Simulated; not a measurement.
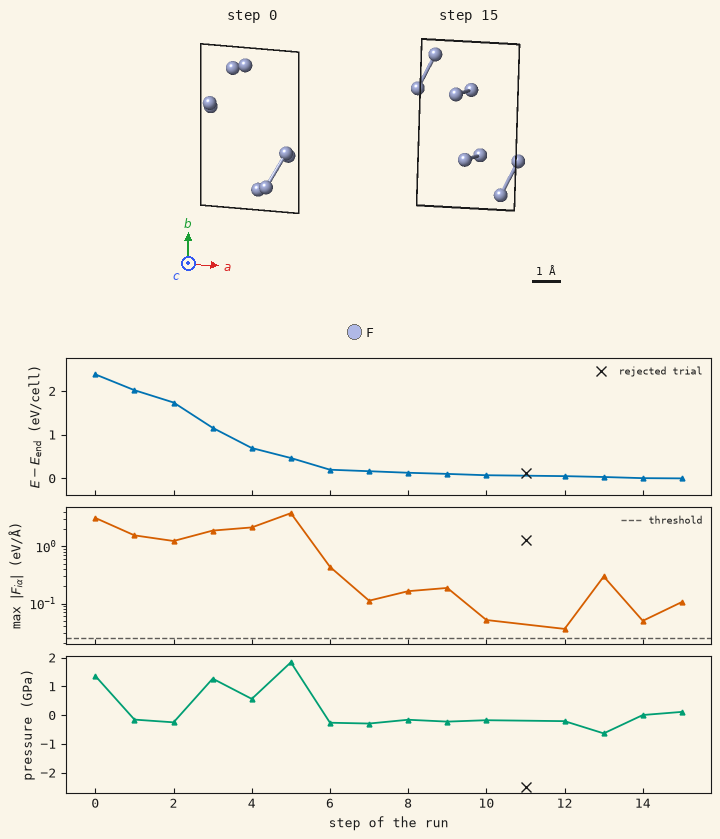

First and last geometry of a relaxation of solid F (a generated structure, set up in P1) (coarse preliminary run), with the history of the run. A ball-and-stick model of the cell of the calculation, seen along the c axis.

Computed with DFT PBE+D3(BJ), scalar-relativistic, plane waves, PAW. Settings: plane-wave cutoff 420 eV; k-point mesh 6 × 4 × 4; occupations gaussian; smearing width 0.2 eV; no spin polarisation; cell and atoms relaxed; force threshold 0.025 eV/Å; at most 60 steps.

> What do the curves and the structures tell?

The run was cut off at its time limit before the relaxation converged, so the last structure is only a point on the way. The energy falls by 2.382 eV per cell of the calculation in 14 accepted moves (15 points after the start). The largest force component goes from 3.2 to 0.11 eV/Å. The pressure goes from 1.36 to 0.12 GPa. The line search rejected the trial step at point 11 of the run, counted from 0. The largest move relative to the cell is that of an F atom, 1.20 Å along [1 −2 −1]. The drawn cell changes as follows: a 3.547 → 3.524 Å (−0.6 %), b 5.806 → 5.990 Å (+3.2 %), c 6.672 → 6.602 Å (−1.1 %), α 91.2° → 91.5°, γ 94.9° → 91.4°; the volume changes by +1.8 %. Near-neighbour distances that change, for instance: F–F 1.892 → 1.415 Å, F–F 1.730 → 1.415 Å, F–F 1.691 → 1.418 Å, F–F 1.483 → 1.417 Å. New near contacts form: F–F (1.73 → 1.42 Å), F–F (1.89 → 1.42 Å). The space group stays P1 (No. 1). Cost: 6.7 min on 1 thread of Arm Neoverse V1, with other jobs on the host, peak memory 0.46 GiB.

```json
{"step": "0", "E − E(0), meV/atom": "0.00", "largest force component, eV/Å": "3.1604", "pressure, GPa": "1.36", "volume, Å³/atom": "17.105", "note": ""}
{"step": "1", "E − E(0), meV/atom": "-45.27", "largest force component, eV/Å": "1.5652", "pressure, GPa": "-0.15", "volume, Å³/atom": "17.199", "note": ""}
{"step": "2", "E − E(0), meV/atom": "-80.51", "largest force component, eV/Å": "1.2470", "pressure, GPa": "-0.25", "volume, Å³/atom": "17.096", "note": ""}
{"step": "3", "E − E(0), meV/atom": "-153.02", "largest force component, eV/Å": "1.8975", "pressure, GPa": "1.27", "volume, Å³/atom": "17.082", "note": ""}
{"step": "4", "E − E(0), meV/atom": "-210.87", "largest force component, eV/Å": "2.1558", "pressure, GPa": "0.57", "volume, Å³/atom": "17.352", "note": ""}
{"step": "5", "E − E(0), meV/atom": "-239.46", "largest force component, eV/Å": "3.8349", "pressure, GPa": "1.84", "volume, Å³/atom": "17.732", "note": ""}
{"step": "6", "E − E(0), meV/atom": "-272.97", "largest force component, eV/Å": "0.4394", "pressure, GPa": "-0.26", "volume, Å³/atom": "17.831", "note": ""}
{"step": "7", "E − E(0), meV/atom": "-277.24", "largest force component, eV/Å": "0.1123", "pressure, GPa": "-0.29", "volume, Å³/atom": "17.938", "note": ""}
{"step": "8", "E − E(0), meV/atom": "-281.69", "largest force component, eV/Å": "0.1648", "pressure, GPa": "-0.16", "volume, Å³/atom": "17.893", "note": ""}
{"step": "9", "E − E(0), meV/atom": "-284.94", "largest force component, eV/Å": "0.1878", "pressure, GPa": "-0.22", "volume, Å³/atom": "17.820", "note": ""}
{"step": "10", "E − E(0), meV/atom": "-288.77", "largest force component, eV/Å": "0.0515", "pressure, GPa": "-0.17", "volume, Å³/atom": "17.785", "note": ""}
{"step": "11", "E − E(0), meV/atom": "-282.07", "largest force component, eV/Å": "1.2876", "pressure, GPa": "-2.50", "volume, Å³/atom": "17.705", "note": "rejected"}
{"step": "12", "E − E(0), meV/atom": "-291.34", "largest force component, eV/Å": "0.0360", "pressure, GPa": "-0.21", "volume, Å³/atom": "17.719", "note": ""}
{"step": "13", "E − E(0), meV/atom": "-293.82", "largest force component, eV/Å": "0.2979", "pressure, GPa": "-0.63", "volume, Å³/atom": "17.570", "note": ""}
{"step": "14", "E − E(0), meV/atom": "-297.11", "largest force component, eV/Å": "0.0498", "pressure, GPa": "0.01", "volume, Å³/atom": "17.446", "note": ""}
{"step": "15", "E − E(0), meV/atom": "-297.78", "largest force component, eV/Å": "0.1065", "pressure, GPa": "0.12", "volume, Å³/atom": "17.406", "note": ""}
```
